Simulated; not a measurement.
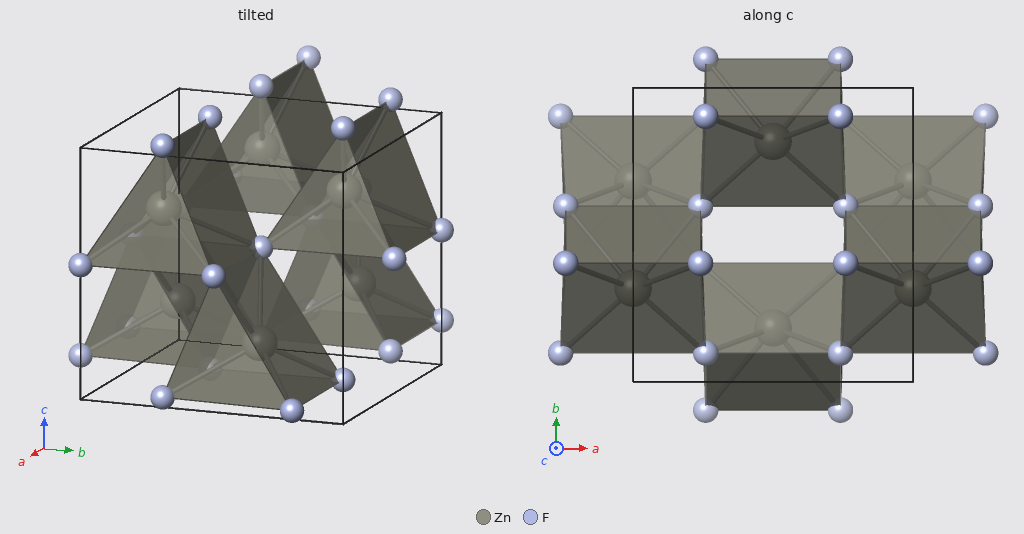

This polyhedral model is shown slightly off an axis and along the c axis. The lines enclose the conventional unit cell; boundary atoms appear with their images. Some atoms of the next cells are drawn as well.

ZnF2, space group Cmc2_1 (No. 36), a = 5.206 Å, b = 5.463 Å, c = 5.016 Å, α = 90.00°, β = 90.00°, γ = 90.00°. It goes back to a structure type filled with these elements by a generator (whether the compound takes this form wasn't checked). Earlier steps of the study may have refined or changed the cell and positions. An electronic-structure calculation with the program was run on it.

This one geometry was computed with an electronic-structure code (DFT, plane waves, PAW) at three levels of theory: LDA, r2SCAN and PBE.

Which level gives the highest pressure at this volume, and what does that say about its equilibrium volume?

Answer. Highest: PBE (0.0 GPa), which points to the largest equilibrium volume. Lowest, with the smallest volume: LDA (-10.8 GPa). Levels within 0.5 GPa of each other can't be told apart.

How does the band gap change with the level of theory?

Answer. LDA: a gap of 2.90 eV, indirect; PBE: a gap of 3.11 eV, indirect; r2SCAN: a gap of 3.78 eV, indirect.

Collect the results in a table.

Answer.
| level | cutoff (eV) | k-mesh of the run's cell | gap (eV) | pressure (GPa) |
| --- | --- | --- | --- | --- |
| LDA | 420 | 6×6×6 | 2.90 | -10.8 |
| r2SCAN | 500 | 6×6×6 | 3.78 | -6.0 |
| PBE | 420 | 6×6×6 | 3.11 | 0.0 |

Gaps are taken on the k-mesh, the band path or extra points of each run.

Wall-clock times with 6 atoms in the input: PBE single point, 91 s; LDA single point, 93 s; r2SCAN single point, 2.4 min. They ran on one thread of Arm Neoverse V2. Launch command: `dft run input.yaml --threads 1 --pin off --max-ram 2560MiB --backend cpu --events-out ev --progress --plain --runs-dir out`. Each time covers all that its run computed. The hosts were shared, so the times are rough. The program was a development build.
